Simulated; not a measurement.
**AgI: band-structure calculation**

- system: AgI (F-43m, 2 atoms in the cell)
- method: DFT, PBEsol, all-electron LAPW, scalar-relativistic, no spin polarisation

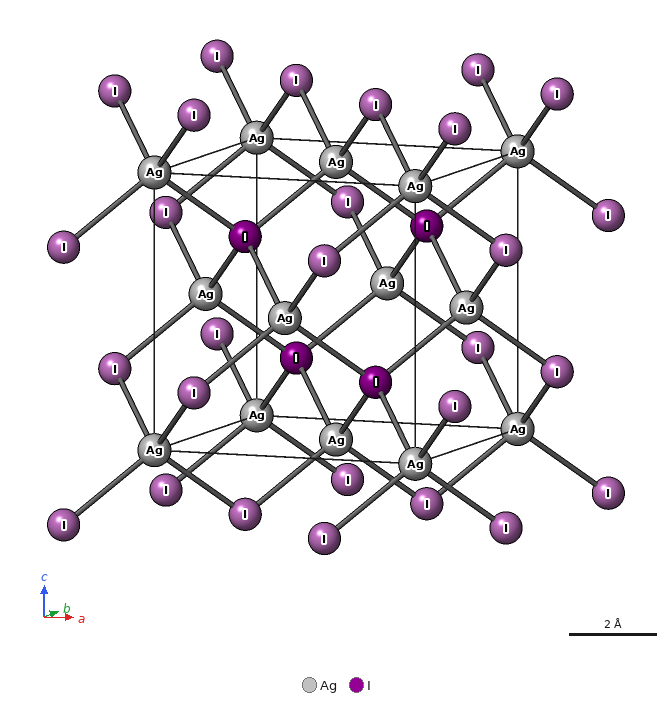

**Figure 1.** The input geometry (ball-and-stick view of the cell 4 times as large as that of the calculation, set on its symmetry axes, seen slightly off an axis; neighbours outside the cell are drawn fainter). An atom can appear more than once, as a periodic image. Near neighbours in the periodic cell (some may lie outside the picture): Ag has 4 I at 2.79 Å; I has 4 Ag at 2.79 Å.

### Input
```yaml
crystal:
  lattice:
    - [0.0, 3.2260957262, 3.2260957262]
    - [3.2260957262, 0.0, 3.2260957262]
    - [3.2260957262, 3.2260957262, 0.0]
  atoms:
    - { symbol: Ag, position: [0.0, 0.0, 0.0] }
    - { symbol: I, position: [0.25, 0.25, 0.25] }
kpoints:
  mp_grid: { grid: [12, 12, 12] }
  band_path:
    path:
      - [0.0, 0.0, 0.0]
      - [-0.5, -0.5, 0.0]
      - [-0.375, -0.375, 0.25]
      - [-0.375, 0.0, 0.375]
      - [0.0, 0.0, 0.0]
      - [0.0, 0.0, 0.5]
      - [-0.5, -0.25, 0.25]
      - [-0.5, -0.5, 0.0]
    npoints: 14
scf:
  occupations: { method: fermi_dirac, width: 0.05 }
hamiltonian:
  xc: pbesol
  pseudopotentials: { kind: all_electron, lapw: { basis_error: 0.001 } }
output:
  forces: true
  stress: true
  eigenvalues: true
  populations: true
  dos: { projected: true, de: 0.2, e_range: [-14, 8] }
```

Run on 1 thread of Arm Neoverse V2, 112 GiB of memory available, shared host.

Launched with:
```bash
dft run input.yaml --threads 1 --pin off --max-ram 2048MiB --backend cpu --events-out ev --progress --plain --runs-dir out
```

### Output
```
Ag: projections on atomic orbitals take those of the free atom 1s2 2s2 2p6 3s2 3p6 3d10 4s2 4p6 4d10 5s1, of charge +0.00 (hamiltonian.pseudopotentials.projection_atoms)
I: projections on atomic orbitals take those of the free atom 1s2 2s2 2p6 3s2 3p6 3d10 4s2 4p6 4d10 5s2 5p5, of charge +0.00 (hamiltonian.pseudopotentials.projection_atoms)
LAPW: plane waves up to 8.145 Å⁻¹, error target 1.0e-3 eV per atom; small_component_spin mean_spin; Ag in spheres of 1.413 Å, 19 of its electrons in bands, Dirac shells []; I in spheres of 1.381 Å, 25 of its electrons in bands, Dirac shells [] (how accurate: hamiltonian.pseudopotentials.lapw.basis_error, Limitations)
Engine: dft, aarch64-unknown-linux-gnu
Pseudopotentials: kind: all_electron
Pseudopotential: Ag, LAPW, valence charge 19, lapw/all_electron/scalar/gaussian/Ag, Koelling and Harmon's equation, gaussian nucleus
Pseudopotential: I, LAPW, valence charge 25, lapw/all_electron/scalar/gaussian/I, Koelling and Harmon's equation, gaussian nucleus
Functional definition: PBEsol
  exchange = pbesol_x
  correlation = pbesol_c
Crystal: 2 atoms, lattice volume = 67.152 Å³
Basis set: ecut = 252.74388977432812 eV, 609 PW (Γ), exchange–correlation at level 2
Bands: 27, of which v1, the nominal top of the filled ones, is band 22 counted from 1 (21 counted from 0)
Symmetry: 24 space group operations
Space group: F-43m (ITA 216), of the structure as read, at distance tolerance 4.1e-5 Å
k-points: 72 of 1728 (time reversal used)
Non-local potential: Ag, projectors of the file, none
Non-local potential: I, projectors of the file, none
Initial density: superposition of atomic densities (chi_scale 0.1, normalization cell, long waves kept (reshape's long-wave potential 0.00 eV rms))
Initial wavefunctions: plane waves of lowest kinetic energy (no species holds an atomic orbital)
Functional: x = pbesol(κ = 0.804, μ = 0.12345679012345678), c = pbesol(β = 0.046)
iter 1 solved again at ethr=2.51e-4 eV; its pass at ethr=1.00e-1 eV (dr2=1.10e-1 eV) is discarded
SCF iter   1: F=—  HF=-338149.787702 eV  |F-HF|=—  |Δ(HF+E_count)|=         —  Δρ=1.13e-2  dr2=1.12e-1  ethr=2.51e-4  ⟨swp⟩=3.0  Hψ=13096  notcnv=0
preconditioner: auto → none  [insulator: Δε(μ)=1.015 eV  Ē_g=10.010 eV  σ=0.050 eV  W_gap=1.00  n_scr=14 (ndim 8)  ℏωp=19.2 eV  f_vac=0.247  D(μ)=0.00/eV (n_scr^D=0)  ε∞_Penn≈4.7]
SCF iter   2: F=—  HF=-338149.723515 eV  |F-HF|=—  |Δ(HF+E_count)|=   6.42e-2  Δρ=4.70e-3  dr2=2.16e-2  ethr=2.51e-4  ⟨swp⟩=3.0  Hψ=6449  notcnv=0
SCF iter   3: F=—  HF=-338149.684577 eV  |F-HF|=—  |Δ(HF+E_count)|=   3.89e-2  Δρ=2.96e-3  dr2=4.72e-3  ethr=4.91e-5  ⟨swp⟩=3.0  Hψ=6295  notcnv=0
iter 4 solved again at ethr=2.02e-7 eV; its pass at ethr=1.07e-5 eV (dr2=8.91e-5 eV) is discarded
SCF iter   4: F=—  HF=-338149.683789 eV  |F-HF|=—  |Δ(HF+E_count)|=   7.88e-4  Δρ=4.01e-4  dr2=8.86e-5  ethr=2.02e-7  ⟨swp⟩=2.0  Hψ=9504  notcnv=0
SCF iter   5: F=—  HF=-338149.683832 eV  |F-HF|=—  |Δ(HF+E_count)|=   4.29e-5  Δρ=4.65e-5  dr2=1.26e-6  ethr=2.01e-7  ⟨swp⟩=2.9  Hψ=5620  notcnv=0
SCF iter   6: F=-338149.683835 eV  HF=-338149.683835 eV  |F-HF|=2.79e-9  |Δ(HF+E_count)|=   3.69e-6  Δρ=4.38e-6  dr2=3.18e-8  ethr=2.86e-9  ⟨swp⟩=3.0  Hψ=6066  notcnv=0
SCF 1 converged in 6 iterations: F = -338149.683835 eV  dr2 = 3.18e-8
NSCF: frozen V_eff on 99 k-points
SCF converged after 6 iterations
Free energy (F): -338149.683835 eV
Harris-Foulkes:  -338149.683835 eV  (|F-HF|=2.79e-9)
Internal energy: -338149.683835 eV  (E = F + TS)
E sigma→0 (E₀):  -338149.683835 eV
Entropy (-TS):   -0.000000 eV (-0.000 meV/atom)
Fermi energy:    8.965232 eV
--- Per-component energies (eV) ---
  E_band       = -1743.442588
  E_kinetic    = 356006.730927
  E_xc         = -8856.350419
  E_electrostatic = -685300.064344  (all electrons and nuclei)
  E_smearing   = -0.000000  (= −TS)
  E_closure    = 0.000000  (closes the sum)
  E_atoms      = -338144.261270  (free atoms, spherical and without spin; not in F)
  Σ components = -338149.683835   (vs F -338149.683835, Δ=0.00e0)
  Basis errors (estimates in eV, not in F): energy 4.4e-4 per atom: plane waves 4.0e-4 (2.3e-4 summed), levels above the bands 6.1e-76, relativity 2.4e-8, radial functions 3.1e-5, core shells 9.0e-7; eigenvalues (radial functions only) 9.3e-7; not estimated: angular momenta, meshes, grids; target (lapw.basis_error) 1.0e-3; muffin-tin radii Ag 1.413 Å, I 1.381 Å
--- Forces (eV/Å), atoms counted from 1 ---
  atom   1  Ag    -0.00000000     0.00000000    -0.00000000
  atom   2  I      0.00000000    -0.00000000     0.00000000
  max |Σ_I F_I| component: 2.78e-17 eV/Å
--- Stress (GPa, compression-positive) ---
       -0.021609       0.000000      -0.000000
        0.000000      -0.021609       0.000000
       -0.000000       0.000000      -0.021609
  P = ⅓ Tr σ = -0.0216 GPa (-0.216 kbar)
--- Band table (eV; the first three rows and the last of 72) ---
  k-point 0: bands = ["-166.5782", "-113.6423", "-113.6423", "-113.6423", "-82.2636", "-45.8030", "-45.8030", "-45.8030", "-36.5558", "-36.5558", "-36.5558", "-36.5518", "-36.5518", "-4.6671", "3.9451", "3.9451", "3.9451", "5.1359", "5.1359", "8.3028", "8.3028", "8.3028", "9.5000", "13.9601", "13.9601", "13.9601", "17.0651"]
  k-point 1: bands = ["-166.5782", "-113.6423", "-113.6423", "-113.6423", "-82.2636", "-45.8030", "-45.8030", "-45.8030", "-36.5558", "-36.5558", "-36.5558", "-36.5518", "-36.5518", "-4.6475", "3.9315", "3.9579", "3.9579", "5.1338", "5.1338", "7.9096", "8.2492", "8.2492", "9.8635", "13.8263", "14.0453", "14.0453", "17.4317"]
  k-point 2: bands = ["-166.5782", "-113.6423", "-113.6423", "-113.6423", "-82.2636", "-45.8030", "-45.8030", "-45.8030", "-36.5559", "-36.5558", "-36.5558", "-36.5518", "-36.5518", "-4.5930", "3.9015", "3.9925", "3.9925", "5.1303", "5.1303", "7.2210", "8.1065", "8.1065", "10.4225", "13.6944", "14.2476", "14.2476", "17.5857"]
  k-point 71: bands = ["-166.5782", "-113.6423", "-113.6423", "-113.6423", "-82.2636", "-45.8031", "-45.8031", "-45.8031", "-36.5561", "-36.5559", "-36.5558", "-36.5518", "-36.5517", "-4.2535", "3.9986", "4.1991", "4.4609", "5.0676", "5.3627", "5.4703", "6.0439", "6.5990", "13.0591", "13.3976", "14.5984", "15.2451", "18.3022"]
--- Löwdin populations: 2 sites ---
  site symbol       q [e]
     0     Ag     46.5449
     1      I     53.3174
  spilling = 0.001378 (of n_electrons = 100.000000)
```

### File populations.tsv
```
# site	symbol	l	j	q
# orbitals = lowdin
# n_electrons = 100.000000
# spilling = 0.001378
# projection_atom_Ag: 1s2 2s2 2p6 3s2 3p6 3d10 4s2 4p6 4d10 5s1
# projection_atom_I: 1s2 2s2 2p6 3s2 3p6 3d10 4s2 4p6 4d10 5s2 5p5
0	Ag	0_1S	-	2.000000
0	Ag	0_2S	-	1.999985
0	Ag	0_3S	-	1.999744
0	Ag	0_4S	-	1.995582
0	Ag	0_5S	-	0.605498
0	Ag	1_2P	-	6.000000
0	Ag	1_3P	-	5.999994
0	Ag	1_4P	-	5.999587
0	Ag	2_3D	-	9.999997
0	Ag	2_4D	-	9.944481
1	I	0_1S	-	2.000000
1	I	0_2S	-	1.999984
1	I	0_3S	-	1.999767
1	I	0_4S	-	1.997146
1	I	0_5S	-	1.905625
1	I	1_2P	-	6.000000
1	I	1_3P	-	5.999988
1	I	1_4P	-	5.999144
1	I	1_5P	-	5.416132
1	I	2_3D	-	9.999998
1	I	2_4D	-	9.999589
```

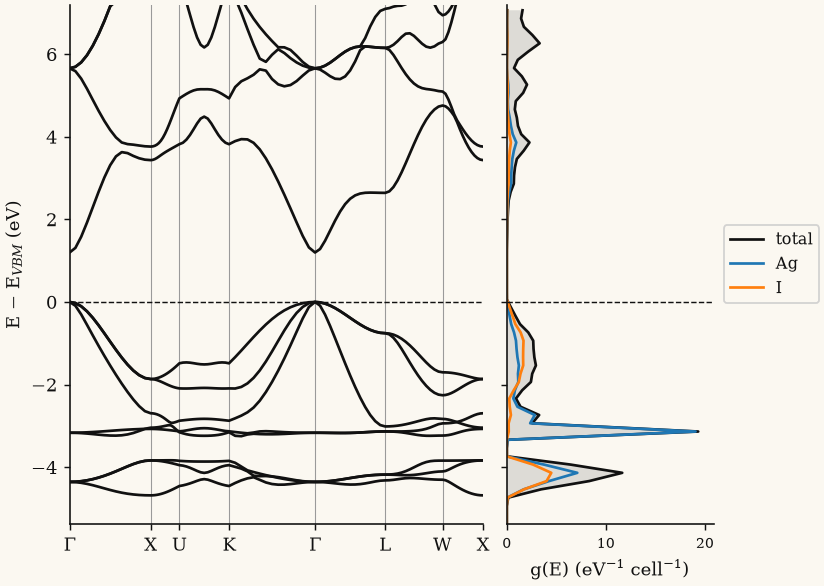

**Figure 2.** Band structure along Γ–X–U–K–Γ–L–W–X and density of states (projected on atomic shells), with energies from the valence-band top. There is a gap of 1.20 eV on this path, direct, at Γ.

### Summary

```csv
quantity,value
outcome,converged
space group (tolerance 0.01 Å),F-43m (216)
electrons in bands (core shells apart),44
free energy,−338149.6838 eV
Fermi energy,8.965 eV
pressure,−0.02 GPa
electronic character,gap of 1.20 eV
largest force (length of the vector),under 0.001 eV/Å
wall time,51 s
peak memory,0.41 GiB
```

Spin-orbit coupling is left out, which matters for I.
